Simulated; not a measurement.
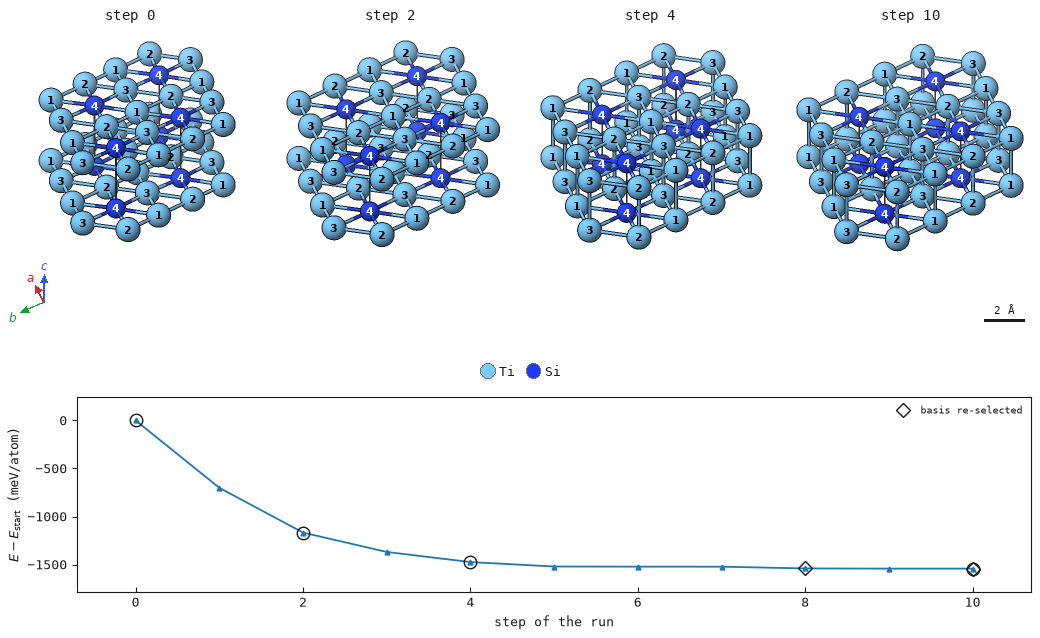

Frames of a relaxation of a crystal of Ti$_{3}$Si (a generated structure, set up in P-6m2) (coarse preliminary run), marked on the history of the run. A ball-and-stick model of the cell of the calculation, seen from a free direction.

Computed with DFT PBE, scalar-relativistic, plane waves, PAW. (plane-wave cutoff 420 eV; k-point mesh 6 × 6 × 6; occupations gaussian; smearing width 0.1 eV; no spin polarisation; cell and atoms relaxed; force threshold 0.04 eV/Å; at most 70 steps)

**What happens along the run?**

The energy falls by 1543 meV per atom in 8 accepted moves (10 points after the start). The largest force component goes from 2.2 to 0.00019 eV/Å. Pressure: 48.44 GPa at the start and 0.25 GPa at the end. The SCF was repeated twice at an unchanged geometry on a basis and grid sized afresh for the cell, which shifted the energy by 18.2 meV per atom at most. The largest moves relative to the cell, 0.082 Å, are those of Ti1, Ti2 and Ti3. Ti1 goes along [1 −1 0]. Si stays in place. Cell: a = b 4.551 → 5.349 Å (+17.6 %), c 3.516 → 2.728 Å (−22.4 %). Volume +7.2 %. Near-neighbour distances that change, for instance: Si4–Si4 3.516 → 2.728 Å, Ti1–Ti1 3.516 → 2.728 Å, Ti1–Ti2 2.155 → 2.675 Å, Ti1–Si4 2.276 → 2.675 Å. Bond angles that change, for instance: Ti1–Si4–Ti3 63.5° → 60.0°, Ti1–Si4–Ti1 176.5° → 180.0°, Si4–Ti1–Si4 176.5° → 180.0°. The space group (tolerance 0.01 Å) goes from P-6m2 (No. 187) to P6/mmm (No. 191). Energy changes below include the shifts from bases selected anew. From step 0 to 2: Ti atoms move most (0.05 Å), volume +10.2 %, energy −1167 meV per atom. From step 2 to 4: Ti atoms move most (0.02 Å), volume −2.5 %, energy −307 meV per atom. From step 4 to 10: volume −0.2 %, energy −68.2 meV per atom.

The PBE cell relaxation behind this (4 atoms in its input) took 59 s of wall time on one thread of Intel Xeon at 2.7 GHz, with a peak memory of 0.36 GiB. The command was `dft run input.yaml --threads 1 --pin off --max-ram 2560MiB --backend cpu --events-out ev --progress --plain --runs-dir out`. The host was shared, and the program was a development build.
